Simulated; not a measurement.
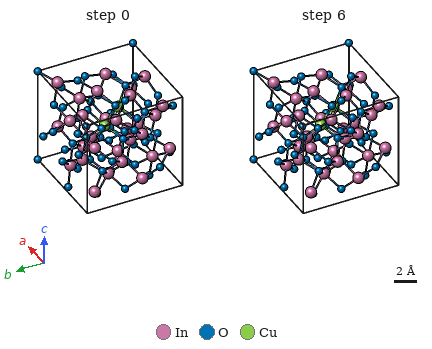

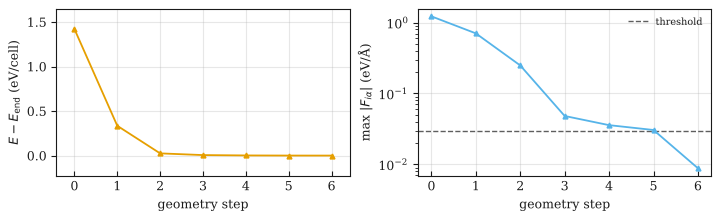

First and last geometry of a relaxation of a defect cell of composition In₃₀O₄₈Cu₂, with the history of the run. Style: ball-and-stick. Shown: the cell of the calculation (origin shifted), from a free direction.

Theory: DFT, PBEsol, PAW, plane waves. Set-up: plane-wave cutoff 420 eV; k-point mesh 1 × 1 × 1; mesh shifted by (0.25, 0.25, 0.25); collinear spin; atoms relaxed in a fixed cell; force threshold 0.03 eV/Å; at most 80 steps.

What do the curves and the structures tell?

Answer. It converged. Over 6 geometry steps the energy falls by 1.421 eV per cell of the calculation. The largest force component goes from 1.2 to 0.0088 eV/Å. An O atom moves most: 0.28 Å roughly along [1 1 3]. Largest moves by element: O 0.28 Å, In 0.15 Å, Cu 0.09 Å. The cell doesn't change. Among the contacts that change: Cu–O 2.205 → 2.014 Å, Cu–O 2.275 → 2.095 Å, Cu–O 2.225 → 2.055 Å, Cu–O 2.172 → 2.024 Å. Among the angles between lasting bonds that change: In–O–In 126.1° → 115.5°, Cu–O–Cu 99.0° → 106.9°, O–In–O 101.0° → 95.2°. The run may lie on a higher electronic state than the lowest, so the end point isn't shown to be the ground-state structure.

Cost: the PBEsol relaxation behind this (80 atoms in its input) took 14 s of wall time on one NVIDIA GB200 GPU, with 8 threads of Arm Neoverse V2. Launch command: `dft run in.yaml --threads 8 --pin off --max-ram 118750MiB --runs-dir r --events-out ev --progress --plain --backend cuda --devices 0, --max-vram 170GiB`. The host was shared, and the program was a development build.
